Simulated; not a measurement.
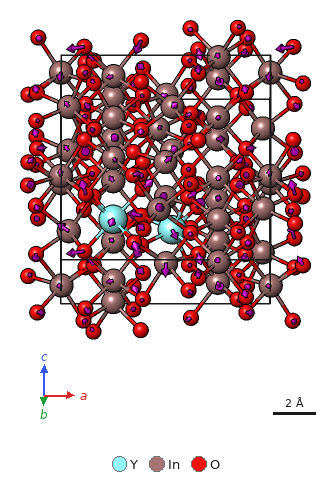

A relaxation of a defect cell of composition Y2In30O48. The starting structure is drawn; purple arrows show the displacements, magnified 10 times.

The picture is a ball-and-stick view of the cell of the calculation, seen from a free direction.

Theory: DFT, PBEsol, PAW, plane waves. Set-up: plane-wave cutoff 420 eV; k-point mesh 1 × 1 × 1; mesh shifted by (0.25, 0.25, 0.25); no spin polarisation; atoms relaxed in a fixed cell; force threshold 0.03 eV/Å; at most 80 steps.

Q: Describe the change and its energy.

A: An O atom moves most: 0.10 Å along [−2 1 0]. By element the largest moves are O 0.10 Å, In 0.08 Å, Y 0.06 Å. The lattice vectors keep their values. Some distances before and after: O–Y 2.059 → 2.199 Å, O–Y 2.139 → 2.252 Å, O–Y 2.185 → 2.295 Å, In–Y 3.304 → 3.401 Å. Among the angles between lasting bonds that change: O–In–O 76.6° → 81.3°, In–O–In 124.8° → 129.0°, Y–O–In 126.8° → 122.8°. Over 3 geometry steps the energy falls by 1.091 eV per cell of the calculation. Largest force component: 1.8 eV/Å at the start, 0.0079 eV/Å at the end.

The PBEsol relaxation behind this (80 atoms in its input) took 3.9 s of wall time on one NVIDIA GB200 GPU, with 8 threads of Arm Neoverse V2. The command was `dft run in.yaml --threads 8 --pin off --max-ram 118750MiB --runs-dir r --events-out ev --progress --plain --backend cuda --devices 0, --max-vram 170GiB`. The host was shared, and the program was a development build.
